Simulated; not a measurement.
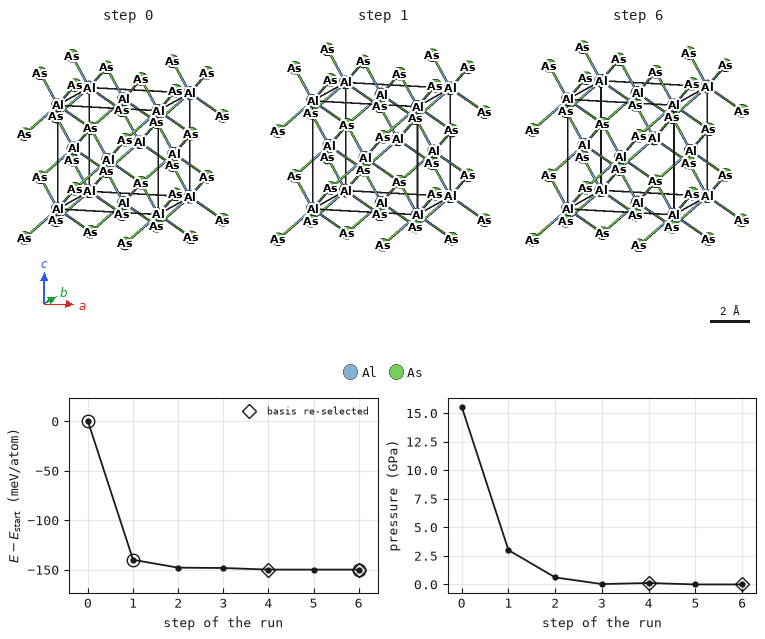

Frames of a relaxation of a crystal of AlAs (built on the zincblende type), marked on the history of the run. Style: ball-and-stick. Shown: the conventional cell (4 times the calculation's cell), slightly off an axis. Lengths and directions refer to the drawn axes.

These are results of DFT, PBE, plane waves, PAW, not measurements. Set-up: plane-wave cutoff 420 eV; k-point mesh 8 × 8 × 8; occupations fermi dirac; smearing width 0.02 eV; no spin polarisation; cell and atoms relaxed; force threshold 0.005 eV/Å.

Question: What happens along the run?

Answer: After 4 accepted moves (6 points after the start) the energy has fallen by 150 meV per atom. All forces vanish by symmetry, so only the cell relaxes. The pressure goes from 15.58 to 0.00 GPa. At 2 points the geometry stayed and the basis and grid were re-selected for the new cell (energy shift of 1.6 meV per atom at most each time). No atom moves by more than 0.005 Å relative to the cell. The drawn cell changes as follows: a = b = c 5.424 → 5.728 Å (+5.6 %); the volume changes by +17.8 %. Near-neighbour distances that change, for instance: Al–As 2.349 → 2.480 Å. The space group stays F-43m (No. 216). The run took 3.3 s on 4 threads of Arm Neoverse V2, with other jobs on the host, peak memory 0.34 GiB. Energy changes below include the shifts from bases selected anew. From step 0 to 1: volume +13.0 %, energy −140 meV per atom. From step 1 to 6: volume +4.3 %, energy −9.9 meV per atom.

```tsv
step	E − E(0), meV/atom	pressure, GPa	volume, Å³/atom	note
0	0.00	15.58	19.948	
1	-139.84	3.01	22.535	
2	-147.74	0.62	23.258	
3	-148.10	0.04	23.452	
4	-149.71	0.13	23.452	same geometry, new basis
5	-149.72	0.00	23.496	
6	-149.73	0.00	23.496	same geometry, new basis
```
